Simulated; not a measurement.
**Single-point calculation of GeSe (part 1 of 2)**

GeSe (2 atoms in the cell), computed with DFT, HSE06, plane waves, PAW, no spin polarisation (unnamed code).

The structure was built on a prototype by a generator. The geometry comes from this level: r2SCAN (a point of a series of strains).

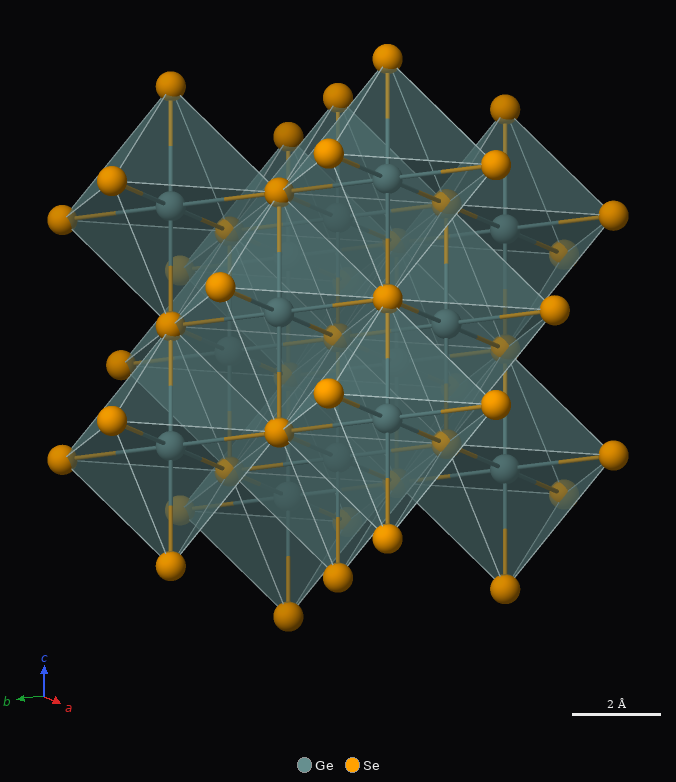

The structure (polyhedral view of the cell 4 times as large as that of the calculation, set on its symmetry axes, seen at an oblique angle; polyhedra are completed across the faces of the cell). An atom can appear more than once, as a periodic image.

### Input file
```yaml
crystal:
  lattice:
    - [0.0, 2.8108905654, 2.8108905654]
    - [2.8108905654, 0.0, 2.8108905654]
    - [2.8108905654, 2.8108905654, 0.0]
  atoms:
    - { symbol: Ge, position: [0.0, 0.0, 0.0] }
    - { symbol: Se, position: [0.5, 0.5, 0.5] }
kpoints:
  mp_grid: { grid: [6, 6, 6] }
  band_path:
    path:
      - [0.0, 0.0, 0.0]
      - [0.5, 0.0, 0.5]
      - [0.625, 0.25, 0.625]
      - [0.375, 0.375, 0.75]
      - [0.5, 0.5, 0.5]
      - [0.5, 0.25, 0.75]
      - [-0.018229, -0.010986, 0.490723]
    npoints: 1
hamiltonian:
  xc: hse06
scf:
  occupations: { method: fermi_dirac, width: 0.02 }
  n_extra_bands: 4
output:
  forces: true
  stress: true
  eigenvalues: true
  write_density: true
  write_potential: true
  elf: true
  volumetric_format: npy
```

Hardware: 1 × NVIDIA H100 80GB HBM3, 2 threads of AMD EPYC (Zen 3), 1656 GiB of memory available, shared host.

### What the program printed
```
Warning: output.stress: scf.convergence.dr2_threshold = 1e-7 eV (the SCF's general default) is looser than the 2e-10 eV advised for a printed stress (1e-10 eV for each atom of the cell: 2). What an SCF threshold leaves in a stress goes as its square root, and in the free energy as the threshold itself, and one threshold admits the most on a small cell: of the crystals measured, under no hybrid functional and no lock of the moments, on runs that ended without the residual-converged pass, on stresses that held no estimate of that error, the worst erred by over 100 MPa in a component at 1e-7 eV an atom and by under 5 at 1e-10. Set scf.convergence.dr2_threshold to 2e-10 eV or tighter. The threshold is an SCF's pass mark: one that does not reach it within its budget of iterations ends unconverged, or closes short of it on a stop that the run arms, and scf.convergence.dr2_threshold's page says what that costs each kind of run
Warning: output.stress: scf.exx.energy_threshold = 1e-6 eV is looser than the 2e-8 eV advised for a stress under a hybrid functional (1e-8 eV for each atom of the cell: 2). Every SCF of the exchange loop can meet its threshold on dr2 while the loop round them stops early: no threshold on dr2 bounds what that leaves in the stress. Set scf.exx.energy_threshold to 2e-8 eV or tighter. The threshold is the loop's pass mark: a loop that does not reach it within its budget of cycles ends unconverged, and scf.exx.energy_threshold's page has the law
scf.n_extra_bands = 4 over 15 filled bands (N_el = 30.0): the run solves 19 bands
Engine: dft, x86_64-unknown-linux-gnu
Pseudopotentials: kind: paw
Pseudopotential: Ge, paw, valence charge 14, recommended cutoff 420 eV (normal), Ge.paw
Pseudopotential: Se, paw, valence charge 16, recommended cutoff 420 eV (normal), Se.paw
Functional definition: HSE06
  parameter a = 0.25
  parameter omega = 0.11/bohr
  exchange = pbe_x - a*pbe_x_sr(omega) + a*exact_x_sr(omega)
  correlation = pbe_c
Crystal: 2 atoms, lattice volume = 44.418 Å³
Basis set: ecut = 420 eV, 893 PW (Γ), exchange–correlation on 54×54×54 points (8 copies of the dense FFT grid, shifted against one another)
Bands: 19, of which v1, the nominal top of the filled ones, is band 15 counted from 1 (14 counted from 0)
Symmetry: 48 space group operations
Space group: Fm-3m (ITA 225), of the structure as read, at distance tolerance 3.5e-5 Å
k-points: 16 of 216
Non-local potential: Ge, projectors of the file, l = 0: 2, l = 1: 2, l = 2: 3, l = 3: 1
Non-local potential: Se, projectors of the file, l = 0: 2, l = 1: 2, l = 2: 3, l = 3: 1
PAW form: soft (Blöchl's): semilocal exchange-correlation on the pseudo side does not see the compensation charge
PAW frozen core: Ge, regenerated for the run's functional, and the local potential with it (the file was generated under x = pbe(κ = 0.804, μ = 0.2195149727645171), c = pbe(β = 0.06672455060314922))
PAW frozen core: Se, regenerated for the run's functional, and the local potential with it (the file was generated under x = pbe(κ = 0.804, μ = 0.2195149727645171), c = pbe(β = 0.06672455060314922))
PAW one-centre angular grid: Ge, 590 points (default); XC on 64 Gauss nodes
PAW one-centre angular grid: Se, 590 points (default); XC on 64 Gauss nodes
Initial density: superposition of atomic densities (neutral atoms: chi_scale 0, normalization atom), corrected by the library's trained network
Initial wavefunctions: pseudopotential atomic-orbital guess
Functional: x = pbe(κ = 0.804, μ = 0.2195149727645171), c = pbe(β = 0.06672455060314922), warm-up for x = pbe(κ = 0.804, μ = 0.2195149727645171) + 0.25 (exact − pbe) at short range (hse, ω = 0.20786987370883472 Å⁻¹), c = pbe(β = 0.06672455060314922); HSE06 as pw.x's `hse` composes it (authors' and Libxc's form: `xc: wpbeh`)
SCF iter   1: F=—  HF=-9764.491573 eV  |F-HF|=—  |Δ(HF+E_count)|=         —  Δρ=1.45e-3  dr2=1.29e-3  ethr=1.77e-3  ⟨swp⟩=7.2  Hψ=1149  notcnv=0
preconditioner: auto → none  [insulator: Δε(μ)=0.123 eV  Ē_g=10.133 eV  σ=0.020 eV  W_gap=0.91  n_scr=14 (ndim 8)  ℏωp=17.6 eV  f_vac=0.008  D(μ)=0.16/eV (n_scr^D=0)]
SCF iter   2: F=—  HF=-9764.491619 eV  |F-HF|=—  |Δ(HF+E_count)|=   4.58e-5  Δρ=7.37e-4  dr2=3.29e-4  ethr=4.30e-6  ⟨swp⟩=4.0  Hψ=804  notcnv=0
iter 3 solved again at ethr=3.09e-8 eV; its pass at ethr=1.10e-6 eV (dr2=9.27e-6 eV) is discarded
SCF iter   3: F=—  HF=-9764.491631 eV  |F-HF|=—  |Δ(HF+E_count)|=   1.16e-5  Δρ=1.53e-4  dr2=9.50e-6  ethr=3.09e-8  ⟨swp⟩=3.9  Hψ=1356  notcnv=0
SCF iter   4: F=-9764.491625 eV  HF=-9764.491625 eV  |F-HF|=6.52e-7  |Δ(HF+E_count)|=   5.85e-6  Δρ=4.26e-5  dr2=3.77e-7  ethr=3.09e-8  ⟨swp⟩=3.4  Hψ=792  notcnv=0
SCF 1 stopped early in 4 iterations: F = -9764.491625 eV  dr2 = 3.77e-7
  greatest PAW one-centre occupation: 1.000 electrons in one spin orbital (limit 2), on the Se atom at site 1 (counted from 0), in its partial waves of l = 2
Initial density: handed on by an earlier stage of this run
Initial wavefunctions: those handed on with the density
Functional: x = pbe(κ = 0.804, μ = 0.2195149727645171) + 0.25 (exact − pbe) at short range (hse, ω = 0.20786987370883472 Å⁻¹), c = pbe(β = 0.06672455060314922); HSE06 as pw.x's `hse` composes it (authors' and Libxc's form: `xc: wpbeh`)
Exchange kernel: α = 0.2500, screened, ω = 0.2079 Å⁻¹, Wigner–Seitz truncation, v(0) = 1046.6056 eV·Å³, q-mesh 6×6×6, nearest image of the exchange supercell L = 23.85 Å, pair-density grid 15×15×15, without the augmentation charges, whose exchange is taken in its separable form by FFT convolution over the k-point mesh (sized by the pseudopotential files, 24×24×24 at the most), smooth part of the exact exchange by density-matrix convolution in up to 3.13 GiB of GPU memory as planned if the GPU has room (build and FFT work areas not counted)
Frozen-core exchange: fock
SCF iter   1: F=—  HF=-9766.655301 eV  |F-HF|=—  |Δ(HF+E_count)|=         —  Δρ=8.44e-3  dr2=2.25e-2  ethr=1.26e-8  ⟨swp⟩=7.4  Hψ=1611  notcnv=0
preconditioner: auto → none  [insulator: Δε(μ)=0.092 eV  Ē_g=11.439 eV  σ=0.020 eV  W_gap=0.82  n_scr=14 (ndim 8)  ℏωp=17.6 eV  f_vac=0.007  D(μ)=0.31/eV (n_scr^D=0)]
SCF iter   2: F=—  HF=-9766.636976 eV  |F-HF|=—  |Δ(HF+E_count)|=   1.83e-2  Δρ=2.81e-3  dr2=3.37e-3  ethr=1.26e-8  ⟨swp⟩=5.0  Hψ=1376  notcnv=0
SCF iter   3: F=—  HF=-9766.645949 eV  |F-HF|=—  |Δ(HF+E_count)|=   8.97e-3  Δρ=1.77e-3  dr2=1.18e-3  ethr=1.26e-8  ⟨swp⟩=5.0  Hψ=1257  notcnv=0
SCF iter   4: F=—  HF=-9766.645578 eV  |F-HF|=—  |Δ(HF+E_count)|=   3.72e-4  Δρ=5.99e-4  dr2=1.42e-4  ethr=1.26e-8  ⟨swp⟩=4.0  Hψ=1150  notcnv=0
SCF iter   5: F=—  HF=-9766.645878 eV  |F-HF|=—  |Δ(HF+E_count)|=   3.01e-4  Δρ=3.13e-4  dr2=9.52e-5  ethr=1.26e-8  ⟨swp⟩=4.0  Hψ=990  notcnv=0
SCF iter   6: F=-9766.645847 eV  HF=-9766.645853 eV  |F-HF|=6.71e-6  |Δ(HF+E_count)|=   2.49e-5  Δρ=7.84e-5  dr2=7.26e-6  ethr=1.26e-8  ⟨swp⟩=4.0  Hψ=889  notcnv=0
SCF 2 stopped early in 6 iterations: F = -9766.645847 eV  dr2 = 7.26e-6
hybrid outer 1: dexx = +1.088e-2 eV, tail = 9.96e-5 eV
Exchange kernel: α = 0.2500, screened, ω = 0.2079 Å⁻¹, Wigner–Seitz truncation, v(0) = 1046.6056 eV·Å³, q-mesh 6×6×6, nearest image of the exchange supercell L = 23.85 Å, pair-density grid 15×15×15, without the augmentation charges, whose exchange is taken in its separable form by FFT convolution over the k-point mesh (sized by the pseudopotential files, 24×24×24 at the most), smooth part of the exact exchange by density-matrix convolution in up to 3.13 GiB of GPU memory as planned if the GPU has room (build and FFT work areas not counted)
Frozen-core exchange: fock
SCF iter   1: F=—  HF=-9766.645799 eV  |F-HF|=—  |Δ(HF+E_count)|=         —  Δρ=4.01e-5  dr2=3.65e-7  ethr=1.66e-6  ⟨swp⟩=2.6  Hψ=619  notcnv=0
preconditioner: auto → none  [insulator: Δε(μ)=0.164 eV  Ē_g=11.423 eV  σ=0.020 eV  W_gap=0.97  n_scr=14 (ndim 8)  ℏωp=17.6 eV  f_vac=0.007  D(μ)=0.06/eV (n_scr^D=0)]
SCF iter   2: F=—  HF=-9766.645801 eV  |F-HF|=—  |Δ(HF+E_count)|=   1.36e-6  Δρ=2.32e-5  dr2=2.11e-7  ethr=7.75e-10  ⟨swp⟩=5.0  Hψ=1099  notcnv=0
SCF iter   3: F=—  HF=-9766.645801 eV  |F-HF|=—  |Δ(HF+E_count)|=   1.44e-8  Δρ=1.26e-5  dr2=1.58e-7  ethr=2.63e-10  ⟨swp⟩=2.1  Hψ=551  notcnv=0
SCF iter   4: F=—  HF=-9766.645801 eV  |F-HF|=—  |Δ(HF+E_count)|=   6.11e-7  Δρ=7.64e-6  dr2=6.25e-8  ethr=6.93e-11  ⟨swp⟩=4.0  Hψ=1045  notcnv=0
SCF iter   5: F=-9766.645801 eV  HF=-9766.645801 eV  |F-HF|=1.60e-10  |Δ(HF+E_count)|=   2.24e-8  Δρ=5.84e-7  dr2=5.34e-10  ethr=6.93e-11  ⟨swp⟩=3.4  Hψ=787  notcnv=0
SCF 3 converged in 5 iterations: F = -9766.645801 eV  dr2 = 5.34e-10
  Residual-converged pass: ⟨swp⟩=2.4  Hψ=551  notcnv=0  max |occ|·‖R‖ = 2.3e-6 eV (tolerance 2.4e-6 eV)  dr2=5.34e-10  dr2_onsite=1.99e-10  max |Δocc| = 8.9e-13
```

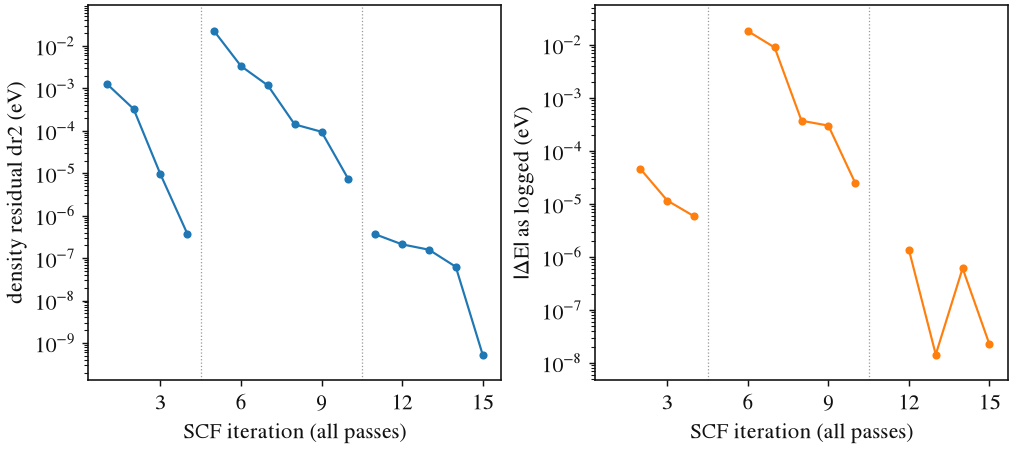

Convergence of the self-consistent field: density residual dr2 and size of the energy change against the SCF iteration. The run starts with a semilocal functional; after that each stretch between dotted lines is one SCF of the hybrid functional between two exact rebuilds of the exchange operator by the outer loop. Early passes are stopped at a loose threshold. The passes take 4, 6 and 5 iterations.

```
hybrid outer 2: dexx = +6.833e-7 eV, tail = 2.54e-8 eV, Δε = 4.88e-3 eV (about 1.29e-4 eV left of the loop's levels)
NSCF: frozen V_eff on 7 k-points
hybrid SCF converged: 2 outer / 11 inner (+4 warm-up), last move |dexx| = 6.83e-7 eV, tail = 2.54e-8 eV
Stability not checked: this state was not tested for a lower state beside it, because the functional holds exact exchange (a hybrid, or Hartree-Fock), whose exchange loop this test does not read (fock_operator; see scf.lower_state_search)
Free energy (F): -9766.645802 eV
Frozen-core exchange: fock
Harris-Foulkes:  -9766.645802 eV  (|F-HF|=1.60e-10)
Internal energy: -9766.645680 eV  (E = F + TS)
E sigma→0 (E₀):  -9766.645741 eV
Entropy (-TS):   -0.000122 eV (-0.061 meV/atom)
Fermi energy:    9.772702 eV
```

Run time: the HSE06 single point behind this (2 atoms in its input) needed 38 s of wall time on one NVIDIA H100 GPU, with 2 threads of AMD EPYC 7R13 (Zen 3). The machine was shared with other jobs. The unnamed code was a development build.
